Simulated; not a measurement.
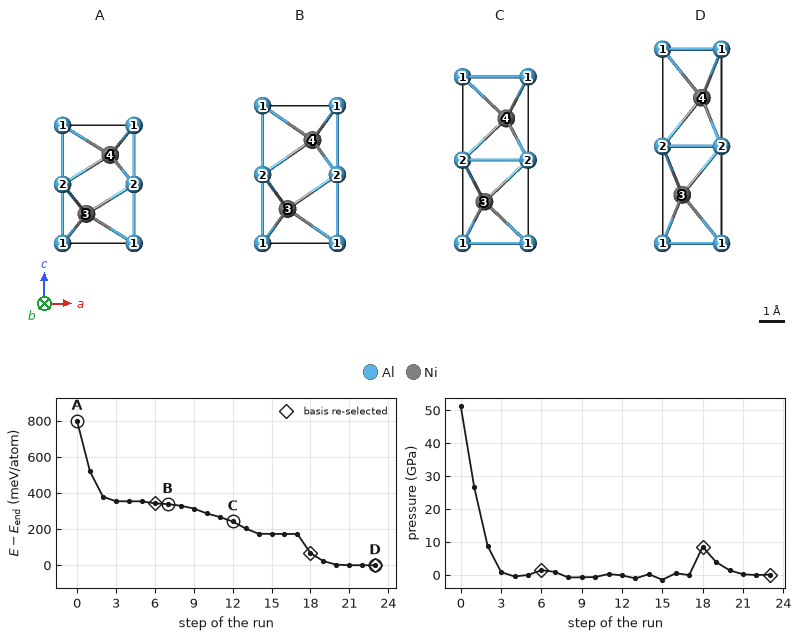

Frames of a relaxation of crystalline AlNi (built on the nickel arsenide_194 type) (coarse preliminary run), marked on the history of the run. The picture is a ball-and-stick view of the cell of the calculation, seen along the b axis.

Case: nickel arsenide type (P6_3/mmc, No. 194).

Level of theory: DFT PBE, scalar-relativistic, plane waves, PAW. Set-up: plane-wave cutoff 420 eV; k-point mesh 6 × 6 × 4; occupations gaussian; smearing width 0.1 eV; no spin polarisation; cell and atoms relaxed; force threshold 0.04 eV/Å; at most 70 steps.

> Describe the path.

No atom moves by more than 0.005 Å relative to the cell. The volume changes by +11.7 %, with a = b 3.312 → 2.728 Å (−17.6 %), c 4.732 → 7.790 Å (+64.6 %). Near-neighbour distances that change, for instance: Al1–Al2 2.366 → 3.895 Å, Ni3–Ni3 3.312 → 2.728 Å, Al1–Al1 3.312 → 2.728 Å, Al1–Ni3 2.249 → 2.505 Å. Near contacts open: Al1–Al2 (2.37 → 3.89 Å). Among the angles between lasting bonds that change: Al1–Ni3–Al2 63.5° → 102.1°, Ni3–Al1–Ni3 94.9° → 66.0°, Ni3–Al1–Ni4 85.1° → 114.0°. The space group stays P6_3/mmc (No. 194). The energy falls by 801 meV per atom in 20 accepted moves (23 points after the start). All forces vanish by symmetry, so only the cell relaxes. The pressure goes from 51.24 to 0.14 GPa. The SCF was repeated 3 times at an unchanged geometry on a basis and grid sized afresh for the cell, which shifted the energy by 106 meV per atom at most. Energy changes below include the shifts from bases selected anew. From step 0 to 7: volume +27.8 %, energy −461 meV per atom. From step 7 to 12: volume −7.3 %, energy −96.3 meV per atom. From step 12 to 23: volume −5.8 %, energy −243 meV per atom.

```csv
step,"E − E(0), meV/atom","pressure, GPa","volume, Å³/atom",note
0,0.00,51.24,11.239,
1,-280.49,26.71,12.336,
2,-420.52,8.82,13.551,
3,-445.46,0.91,14.222,
4,-445.80,-0.41,14.387,
5,-445.87,0.03,14.339,
6,-457.00,1.50,14.339,"same geometry, new basis"
7,-461.30,0.98,14.368,
8,-470.27,-0.73,14.486,
9,-485.79,-0.67,14.294,
10,-512.65,-0.59,14.035,
11,-532.62,0.32,13.653,
12,-557.61,-0.08,13.323,
13,-596.18,-0.99,12.867,
14,-625.53,0.28,12.252,
15,-626.31,-1.43,12.229,
16,-626.75,0.57,12.137,
17,-626.81,0.00,12.175,
18,-732.38,8.60,12.175,"same geometry, new basis"
19,-777.25,3.97,12.395,
20,-796.67,1.47,12.487,
21,-799.83,0.25,12.541,
22,-799.89,0.02,12.553,
23,-800.63,0.14,12.553,"same geometry, new basis"
```

Timing: the PBE cell relaxation behind this (4 atoms in its input) needed 1.8 min of wall time on one thread (processor not recorded). Command: `dft run input.yaml --threads 1 --pin off --max-ram 2560MiB --backend cpu --events-out ev --progress --plain --runs-dir out`. The program was a development build.
